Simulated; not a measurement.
## Band-structure calculation of AlIn3N4

The run: band-structure calculation of AlIn3N4 (Pm, 8 atoms in the cell). Method and program: DFT, PBE, plane waves, PAW, no spin polarisation.

The structure was built on a prototype by a generator; it need not be a known phase. The geometry comes from this level: r2SCAN. Figures and captions count atoms from 1; the log counts them from 0 in places.

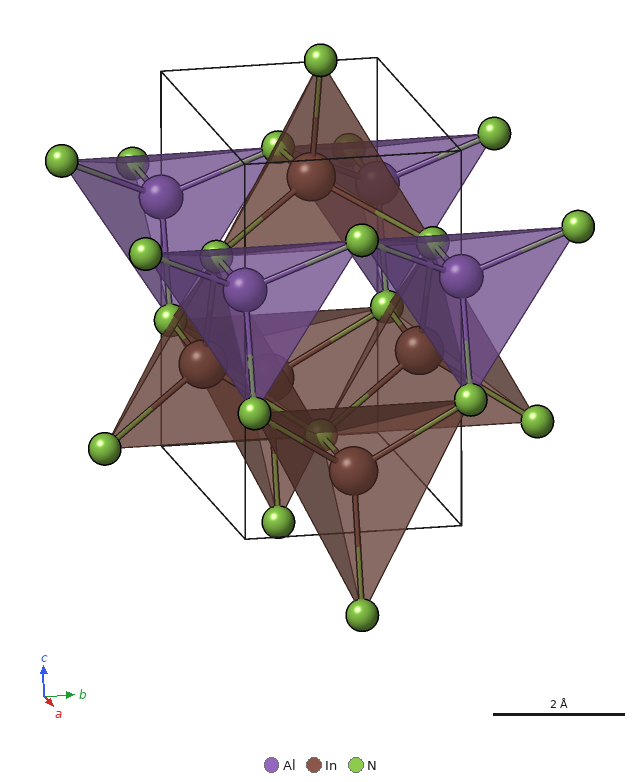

Figure 1. The input geometry (polyhedral view of the cell of the calculation, seen slightly off an axis; polyhedra are completed across the faces of the cell). An atom can appear more than once, as a periodic image.

Input:
```yaml
crystal:
  lattice:
    - [5.5517562002, 0.0, -0.0109873831]
    - [0.0, 3.4172515307, 0.0]
    - [-0.0116398638, 0.0, 5.9685871533]
  atoms:
    - { symbol: Al, position: [0.0003269486, 0.0, 0.6647622851] }
    - { symbol: In, position: [0.0028907581, 0.5, 0.1648021599] }
    - { symbol: In, position: [0.5014728052, 0.5, 0.8249328148] }
    - { symbol: In, position: [0.5010962193, 0.0, 0.3433380471] }
    - { symbol: "N", position: [0.6607458993, 0.0, 0.6695952597] }
    - { symbol: "N", position: [0.6156523298, 0.5, 0.1638715174] }
    - { symbol: "N", position: [0.105555692, 0.5, 0.8053273412] }
    - { symbol: "N", position: [0.1122593476, 0.0, 0.3633705748] }
kpoints:
  mp_grid: { grid: [6, 8, 4] }
  band_path:
    path:
      - [0.0, 0.0, 0.0]
      - [0.0, 0.5, 0.0]
      - [-5.232653541546e-21, 0.5, 0.5]
      - [-5.232653541546e-21, 0.0, 0.5]
      - [0.0, 0.0, 0.0]
      - [-0.5, 0.0, 0.5]
      - [-0.5, 0.5, 0.5]
      - [0.0, 0.5, 0.0]
      - [-0.5, 0.5, 5.618365608292e-17]
      - [-0.5, 0.0, 5.618365608292e-17]
      - [0.0, 0.0, 0.0]
    npoints: 10
hamiltonian:
  xc: pbe
scf:
  occupations: { method: fermi_dirac, width: 0.02 }
  n_extra_bands: 6
output:
  forces: true
  stress: true
  eigenvalues: true
  write_density: true
  write_potential: true
  elf: true
  volumetric_format: npy
```

Machine: 4 threads of Intel Xeon (Granite Rapids), 16 GiB of memory available, shared host.

Run as:
```bash
dft run input.yaml --threads 4 --pin off --max-ram 6451MiB --backend cpu --events-out ev --progress --plain --runs-dir out
```

Output:
```
scf.n_extra_bands = 6 over 31 filled bands (N_el = 62.0): the run solves 37 bands
Engine: dft, x86_64-unknown-linux-gnu
Pseudopotentials: kind: paw
Pseudopotential: Al, paw, valence charge 3, recommended cutoff 420 eV (normal), Al.paw
Pseudopotential: In, paw, valence charge 13, recommended cutoff 420 eV (normal), In.paw
Pseudopotential: N, paw, valence charge 5, recommended cutoff 420 eV (normal), N.paw
Functional definition: PBE
  parameter kappa = 0.804
  parameter beta = 0.06672455060314922
  exchange = pbe_x(kappa = kappa, mu = beta*pi^2/3)
  correlation = pbe_c(beta = beta)
Crystal: 8 atoms, lattice volume = 113.234 Å³
Basis set: ecut = 420 eV, 2213 PW (Γ), exchange–correlation on 80×48×80 points (8 copies of the dense FFT grid, shifted against one another)
Bands: 37, of which v1, the nominal top of the filled ones, is band 31 counted from 1 (30 counted from 0)
Symmetry: 2 space group operations
Space group: Pm (ITA 6), of the structure as read, at distance tolerance 4.8e-5 Å
k-points: 70 of 192 (time reversal used)
Non-local potential: Al, projectors of the file, l = 0: 2, l = 1: 2, l = 2: 1
Non-local potential: In, projectors of the file, l = 0: 2, l = 1: 2, l = 2: 2, l = 3: 2
Non-local potential: N, projectors of the file, l = 0: 2, l = 1: 2, l = 2: 1
PAW form: soft (Blöchl's): semilocal exchange-correlation on the pseudo side does not see the compensation charge
PAW one-centre angular grid: Al, 110 points (default); XC on 64 Gauss nodes
PAW one-centre angular grid: In, 590 points (default); XC on 64 Gauss nodes
PAW one-centre angular grid: N, 110 points (default); XC on 64 Gauss nodes
Initial density: superposition of atomic densities (neutral atoms: chi_scale 0, normalization atom), corrected by the library's trained network
Initial wavefunctions: pseudopotential atomic-orbital guess
Functional: x = pbe(κ = 0.804, μ = 0.2195149727645171), c = pbe(β = 0.06672455060314922)
SCF iter   1: F=—  HF=-18868.623790 eV  |F-HF|=—  |Δ(HF+E_count)|=         —  Δρ=2.74e-3  dr2=1.36e-2  ethr=1.77e-3  ⟨swp⟩=7.6  Hψ=11049  notcnv=0
preconditioner: auto → Resta (q_TF=auto, 2.468 Å⁻¹)  ε∞=4.8  [insulator: Δε(μ)=0.407 eV  Ē_g=14.052 eV  σ=0.020 eV  W_gap=1.00  n_scr=34 (ndim 8)  ℏωp=27.5 eV  f_vac=0.002  D(μ)=0.00/eV (n_scr^D=0)  ε∞_Penn≈4.8]
SCF iter   2: F=—  HF=-18868.622317 eV  |F-HF|=—  |Δ(HF+E_count)|=   1.47e-3  Δρ=1.09e-3  dr2=1.12e-3  ethr=2.20e-5  ⟨swp⟩=2.4  Hψ=4745  notcnv=0  defer=110
SCF iter   3: F=—  HF=-18868.622320 eV  |F-HF|=—  |Δ(HF+E_count)|=   3.51e-6  Δρ=4.87e-4  dr2=3.93e-4  ethr=1.81e-6  ⟨swp⟩=2.1  Hψ=3766  notcnv=0  defer=110
SCF iter   4: F=—  HF=-18868.622337 eV  |F-HF|=—  |Δ(HF+E_count)|=   1.65e-5  Δρ=1.96e-4  dr2=5.06e-5  ethr=6.35e-7  ⟨swp⟩=2.0  Hψ=3311  notcnv=0  defer=110
SCF iter   5: F=—  HF=-18868.622261 eV  |F-HF|=—  |Δ(HF+E_count)|=   7.56e-5  Δρ=6.10e-5  dr2=4.44e-6  ethr=8.17e-8  ⟨swp⟩=2.0  Hψ=3320  notcnv=0  defer=110
SCF iter   6: F=—  HF=-18868.622263 eV  |F-HF|=—  |Δ(HF+E_count)|=   1.90e-6  Δρ=2.18e-5  dr2=5.86e-7  ethr=7.16e-9  ⟨swp⟩=2.0  Hψ=3352  notcnv=0  defer=110
SCF iter   7: F=—  HF=-18868.622263 eV  |F-HF|=—  |Δ(HF+E_count)|=   7.06e-8  Δρ=1.18e-5  dr2=1.67e-7  ethr=1.61e-10  ⟨swp⟩=13.6  Hψ=19031  notcnv=0
SCF iter   8: F=-18868.622263 eV  HF=-18868.622263 eV  |F-HF|=5.08e-9  |Δ(HF+E_count)|=   1.13e-9  Δρ=2.65e-6  dr2=9.29e-9  ethr=1.61e-10  ⟨swp⟩=8.0  Hψ=14966  notcnv=0
SCF 1 converged in 8 iterations: F = -18868.622263 eV  dr2 = 9.29e-9
  greatest PAW one-centre occupation: 0.984 electrons in one spin orbital (limit 2), on the In atom at site 2 (counted from 0), in its partial waves of l = 2
NSCF: frozen V_eff on 101 k-points
SCF converged after 8 iterations
Free energy (F): -18868.622263 eV
Harris-Foulkes:  -18868.622263 eV  (|F-HF|=5.08e-9)
Internal energy: -18868.622263 eV  (E = F + TS)
E sigma→0 (E₀):  -18868.622263 eV
Entropy (-TS):   -0.000000 eV (-0.000 meV/atom)
Fermi energy:    9.480102 eV
--- Per-component energies (eV) ---
  E_band       = 9.503604
  E_kinetic    = 1279.559458
  E_local      = -4248.199075  (includes V_loc(G=0)·N_el)
  E_nonlocal   = 1300.311886
  E_hartree    = 1656.661337
  E_xc         = -924.857182
  E_vxc        = -631.660626  (∫ρ·V_xc dr)
  E_paw        = -13450.276252  (= ΣΔE_a)
  E_vpaw       = -1003.831937  (= ΣTr[D̂ρ^β])
  E_aug_tail   = 0.000452  (compensation charges beyond the density's cutoff)
  E_ewald      = -4481.822887
  E_smearing   = -0.000000  (= −TS)
  E_closure    = -0.000000  (closes the sum)
  Σ components = -18868.622263   (vs F -18868.622263, Δ=0.00e0)
--- Forces (eV/Å), atoms counted from 1 ---
  atom   1  Al     0.06694778     0.00000000     0.06090421
  atom   2  In     0.02998097     0.00000000    -0.04381515
  atom   3  In    -0.07055173     0.00000000    -0.00603438
  atom   4  In    -0.03291563     0.00000000     0.00691761
  atom   5  N      0.03998738     0.00000000     0.00979034
  atom   6  N      0.01352389     0.00000000    -0.01035698
  atom   7  N     -0.03860623     0.00000000    -0.05119642
  atom   8  N     -0.00834806    -0.00000000     0.03378331
  max |Σ_I F_I| component: 1.84e-5 eV/Å
--- Stress (GPa, compression-positive) ---
        4.192630       0.000000      -0.024980
        0.000000       3.957096      -0.000000
       -0.024965      -0.000000       4.011951
  P = ⅓ Tr σ = 4.0539 GPa (40.539 kbar)
--- Band table (eV; the first three rows and the last of 70) ---
  k-point 0: bands = ["-5.7227", "-5.5716", "-5.3188", "-5.0758", "-4.0933", "-4.0655", "-4.0456", "-3.9980", "-3.9517", "-3.9127", "-3.8502", "-3.8432", "-3.7687", "-3.6504", "-3.6503", "-3.5744", "-2.5265", "-2.4047", "-1.7646", "3.3081", "3.8003", "4.7115", "5.7201", "6.8007", "7.3182", "8.0892", "8.1642", "8.6278", "8.9498", "9.1533", "9.2743", "9.6822", "12.4997", "13.7517", "14.2147", "14.5361", "16.2090"]
  k-point 1: bands = ["-5.6981", "-5.5586", "-5.3136", "-5.0229", "-4.0882", "-4.0482", "-3.9754", "-3.9737", "-3.9386", "-3.9098", "-3.8679", "-3.8315", "-3.7798", "-3.6811", "-3.6722", "-3.5897", "-2.9740", "-2.3153", "-1.7045", "3.4599", "4.1758", "4.9410", "5.5573", "6.9423", "7.2924", "7.8093", "8.0146", "8.0406", "8.6039", "8.9187", "9.1757", "10.7861", "12.9150", "13.4926", "14.4468", "14.9862", "16.1075"]
  k-point 2: bands = ["-5.6690", "-5.5546", "-5.3087", "-4.9567", "-4.0815", "-4.0378", "-3.9434", "-3.9350", "-3.9119", "-3.8971", "-3.8082", "-3.8054", "-3.7808", "-3.7044", "-3.5981", "-3.5810", "-3.5603", "-2.2291", "-1.7327", "3.7509", "4.2360", "5.5340", "5.8208", "6.4665", "6.9274", "7.1478", "7.8228", "8.3748", "8.6658", "8.6894", "9.0216", "12.0221", "12.0828", "14.1681", "14.6015", "15.3814", "16.2104"]
  k-point 69: bands = ["-5.6687", "-5.5462", "-5.3422", "-4.7941", "-4.0738", "-4.0540", "-3.9515", "-3.9033", "-3.8307", "-3.8105", "-3.8010", "-3.7271", "-3.7246", "-3.6049", "-3.5649", "-2.7452", "-2.1819", "-2.0587", "-1.7699", "3.6319", "3.8058", "3.8129", "3.8437", "6.9428", "7.2366", "7.6360", "7.6402", "7.6925", "7.8503", "7.8966", "8.0296", "12.6317", "12.7790", "12.9731", "13.2943", "14.9103", "16.0278"]
```

File v_z.tsv:
```
# z_ang	v_es[eV]	v_tot[eV]
# format = dft-planar-average/11
# xc	pbe
# density_cutoff_ev	1680
# datasets	Al=:simpson_from_first_knot:soft	In=:simpson_from_first_knot:soft	N=:simpson_from_first_knot:soft
# lattice	5.551756200	0.000000000	-0.010987383
# lattice	0.000000000	3.417251531	0.000000000
# lattice	-0.011639864	0.000000000	5.968587153
# sites	8
# site	13	-0.005922604	0.000000000	3.967688043
# site	49	0.014130510	1.708625765	0.983604293
# site	49	2.774452650	1.708625765	4.918173527
# site	49	2.777967634	0.000000000	2.043737321
# site	7	3.660506146	0.000000000	3.989277797
# site	7	3.416044197	1.708625765	0.971317026
# site	7	0.576645567	1.708625765	4.805506642
# site	7	0.619006945	0.000000000	2.167575508
0.000000	1.006531e1	2.229273e0
0.149215	9.448498e0	1.293539e0
0.298430	8.154494e0	-6.848914e-1
0.447645	6.296334e0	-3.446829e0
0.596860	4.256448e0	-6.392439e0
0.746075	2.471588e0	-8.938662e0
0.895290	1.257726e0	-1.073090e1
1.044505	6.955258e-1	-1.169229e1
1.193720	6.090589e-1	-1.202128e1
1.342935	9.036063e-1	-1.187473e1
1.492150	1.352719e0	-1.149651e1
1.641365	1.543616e0	-1.126617e1
1.790580	1.393926e0	-1.129236e1
1.939795	1.187971e0	-1.131747e1
2.089009	1.243789e0	-1.096192e1
2.238224	1.865193e0	-9.876293e0
2.387439	3.218810e0	-7.886126e0
2.536654	5.159226e0	-5.158538e0
2.685869	7.302637e0	-2.162854e0
2.835084	9.125723e0	3.879290e-1
2.984299	1.012438e1	1.824420e0
3.133514	1.020649e1	2.042768e0
3.282729	9.628530e0	1.368329e0
3.431944	8.534729e0	-1.372890e-1
3.581159	7.184318e0	-2.178196e0
3.730374	5.833706e0	-4.262201e0
3.879589	4.640208e0	-6.149286e0
4.028804	3.590179e0	-7.833551e0
4.178019	2.482554e0	-9.538801e0
4.327234	1.364692e0	-1.114866e1
4.476449	5.280525e-1	-1.224746e1
4.625664	2.064245e-1	-1.261650e1
4.774879	4.100865e-1	-1.229075e1
4.924094	1.133301e0	-1.125287e1
5.073309	2.409662e0	-9.432880e0
5.222524	4.112196e0	-6.961604e0
5.371739	5.995892e0	-4.148486e0
5.520954	7.706081e0	-1.468242e0
5.670169	9.006508e0	6.448428e-1
5.819384	9.876309e0	1.975649e0
```

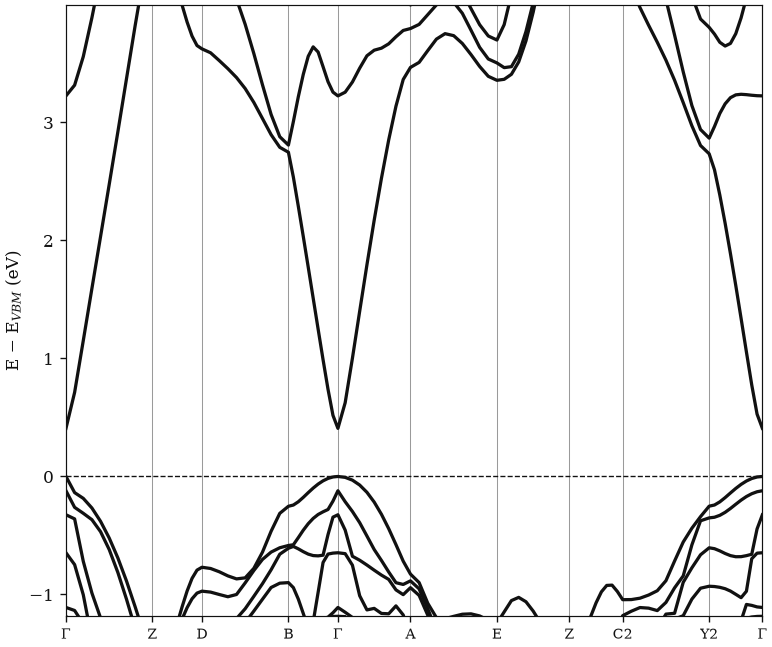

Figure 2. Band structure along Γ–Z–D–B–Γ–A–E–Z–C2–Y2–Γ, with energies from the valence-band top. There is a gap of 0.41 eV on this path, direct, at Γ.

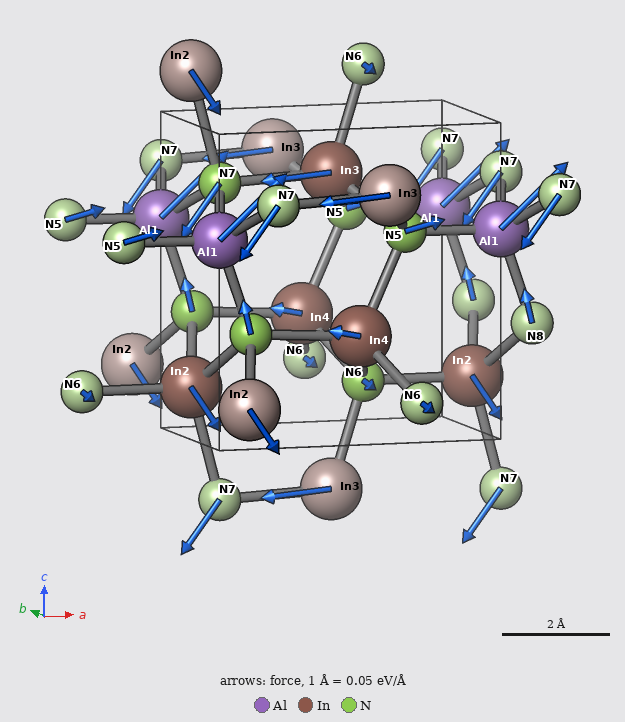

Figure 3. Forces on the atoms as blue arrows (ball-and-stick view of the cell of the calculation, seen slightly off an axis; neighbours outside the cell are drawn fainter; atoms are numbered from 1 in the order of the input). The largest act on Al1 (0.09 eV/Å); In3 (0.07 eV/Å); N7 (0.06 eV/Å); In2 (0.05 eV/Å), among others. The geometry is not a stationary point of this energy.

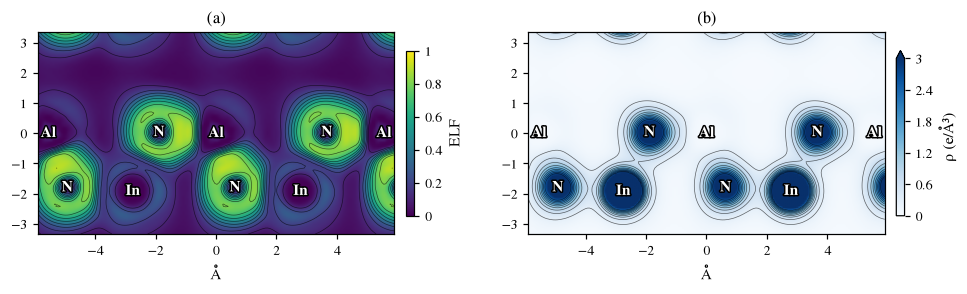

Figure 4. (a) ELF; (b) valence pseudo-density on the (010) plane of the conventional cell. Atoms in the plane: Al, In and N. Al–N (1.89 Å): ρ is about 0.69 e/Å³ halfway; the ELF is about 0.90 at the midpoint. In–N (2.14 Å): ρ at the midpoint is about 0.6 e/Å³; the ELF is about 0.25 at the midpoint. In–N (2.16 Å): ρ at the midpoint is about 0.57 e/Å³; the ELF is about 0.25 at the midpoint. Away from the nuclei the density in this plane falls to 0.02 e/Å³ at its lowest. The plotted fields are those of the smooth pseudo-waves, so they aren't physical inside the PAW spheres.

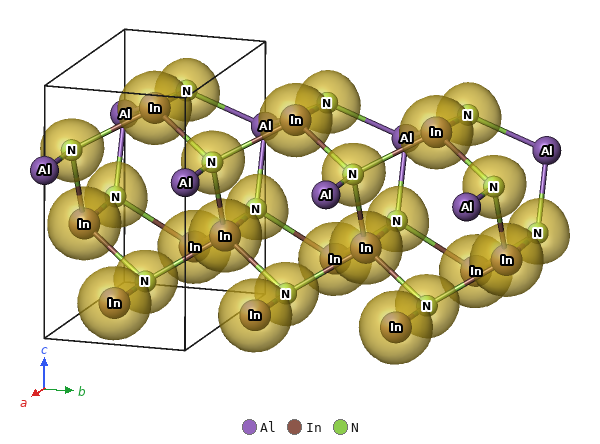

Figure 5. Isosurface of the valence pseudo-density at 1 e/Å³ (yellow), seen slightly off an axis. Sticks mark near contacts. The outline is the cell set on symmetry axes. At this value the density breaks into separate islands; it holds about 60 % of the electrons treated as valence (semicore included). It is pinched off along the Al–N (1.89 Å), In–N (2.12 Å), Al–N (1.99 Å) and In–N (2.16 Å) contacts. On the grid the lowest density along these lines, outside the cores, is 0.57 e/Å³ (Al–N, 1.89 Å), 0.63 e/Å³ (In–N, 2.12 Å), 0.48 e/Å³ (Al–N, 1.99 Å) and 0.57 e/Å³ (In–N, 2.16 Å).

Key numbers:

```csv
quantity,value
outcome,converged
space group (tolerance 0.01 Å),Pm (6)
electrons treated,62
free energy,−18868.6223 eV
Fermi energy,9.480 eV
band gap,0.41 eV
pressure,4.05 GPa
largest force (length of the vector),0.091 eV/Å
wall time,6.4 s (CPU time 25 s)
peak memory,0.69 GiB
```
